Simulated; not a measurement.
```
CELL_PARAMETERS angstrom
3.78572 0.00000 0.00000
-1.89286 3.27853 0.00000
0.00000 0.00000 33.56700
ATOMIC_POSITIONS crystal
Ho 0.66667 0.33333 0.12456
Ho 0.33333 0.66667 0.45790
Ho 0.00000 0.00000 0.79123
Ho 0.00000 0.00000 0.20877
Ho 0.66667 0.33333 0.54210
Ho 0.33333 0.66667 0.87544
Cl 0.33333 0.66667 0.26050
Cl 0.00000 0.00000 0.59383
Cl 0.66667 0.33333 0.92717
Cl 0.33333 0.66667 0.07283
Cl 0.00000 0.00000 0.40617
Cl 0.66667 0.33333 0.73950
O 0.66667 0.33333 0.19174
O 0.33333 0.66667 0.52507
O 0.00000 0.00000 0.85841
O 0.00000 0.00000 0.14159
O 0.66667 0.33333 0.47493
O 0.33333 0.66667 0.80826
```

Space group R-3m; a generated structure, not necessarily the stable one; changed on purpose from its base cell (volume × 1.10, shape and atoms relaxed); computed without spin polarisation; no Hubbard U on the f states and no spin–orbit coupling.

Level of theory: DFT PBE, scalar-relativistic, plane waves, PAW; 4f electrons in the core of a trivalent norm-conserving potential.

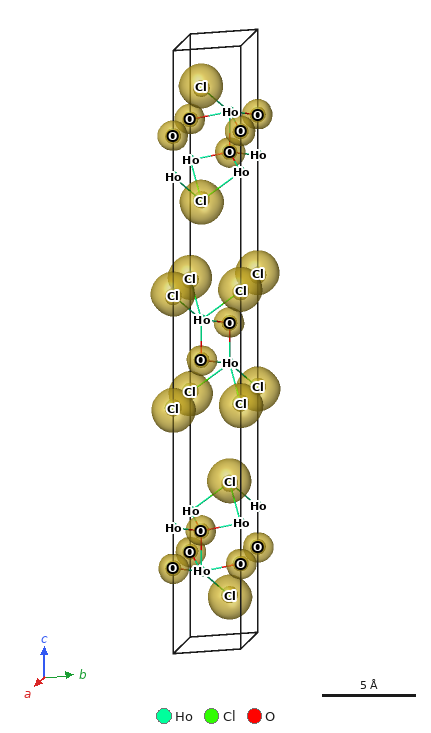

HoClO. Isosurface of the ELF at 0.75 (yellow), seen slightly off an axis. Core shells and regions of very low density are left out. Sticks mark near contacts.

Core electrons are replaced by pseudopotentials, and the valence fields are smoothed inside the atomic spheres.

> What do the ELF domains correspond to?

At this value the surface marks out six regions wrapped around Cl (the valence shell of each) and six regions wrapped around O (the valence shell of each), counted in one cell of 18 atoms. Any copies at cell faces, edges or corners count once. Along the contacts the grid gives the following. Ho–O (2.25 Å): the ELF peaks at about 0.85 in the valence shell of O, 0.6 Å from its nucleus, and drops to about 0.15 between the two atoms (no localised pair shows between them). Ho–Cl (2.79 Å): the ELF peaks at about 0.85 in the valence shell of Cl, 0.8 Å from its nucleus, and is about 0.20 at the midpoint (no localised pair shows between them).

> Metal or insulator at this level of theory?

It is gapped, with a Kohn–Sham gap of 4.5 eV at the computed k-points (the band edges may lie off the mesh, which would make the gap smaller).

Run time: a run of the PBE fixed-volume relaxation behind this (6 atoms in its input) took 59 s of wall time on one thread of Intel Xeon Gold 6455B (Sapphire Rapids), with a peak memory of 0.61 GiB. The command was `dft run input.yaml --threads 1 --pin off --max-ram 2816MiB --backend cpu --events-out ev --progress --plain --runs-dir out`. The host was shared, so the time is rough. The program was a development build.
